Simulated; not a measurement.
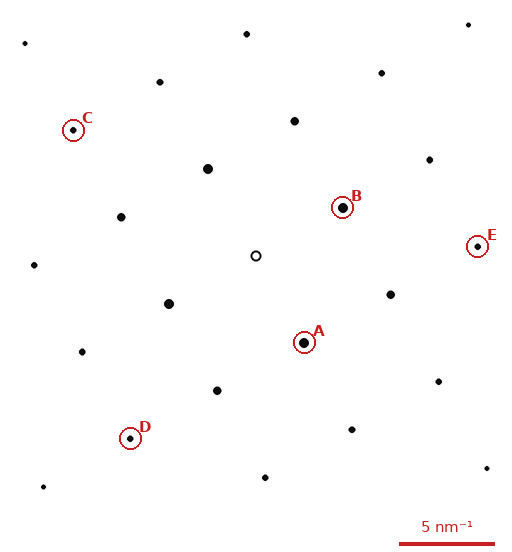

Computed electron diffraction pattern, 200 kV, single scattering only, B = 0.3 Å². The zone axis points towards the electron source and the pattern is seen from the source side.

The sample is Os, space group Fm-3m (No. 225), a = 3.822 Å. Structure: the input geometry of an electronic-structure calculation (not necessarily at equilibrium); the starting structure was generated, so it need not be a known form of this composition.

Spot A is indexed -2 0 0 and spot B 0 -2 0.

Q: Index the other marked spots.

A: C = −2A − B = 4 2 0 (d = 0.855 Å). D = A − 2B = -2 4 0 (d = 0.855 Å). E = A + 2B = -2 -4 0 (d = 0.855 Å).

Q: Give [uvw].

A: The cross product of A and B is parallel to [001]; every spot obeys hu + kv + lw = 0.

Run time: the calculation behind this needed 2.4 s on 2 threads of Arm Neoverse N1. The host was shared, and the program was a development build.
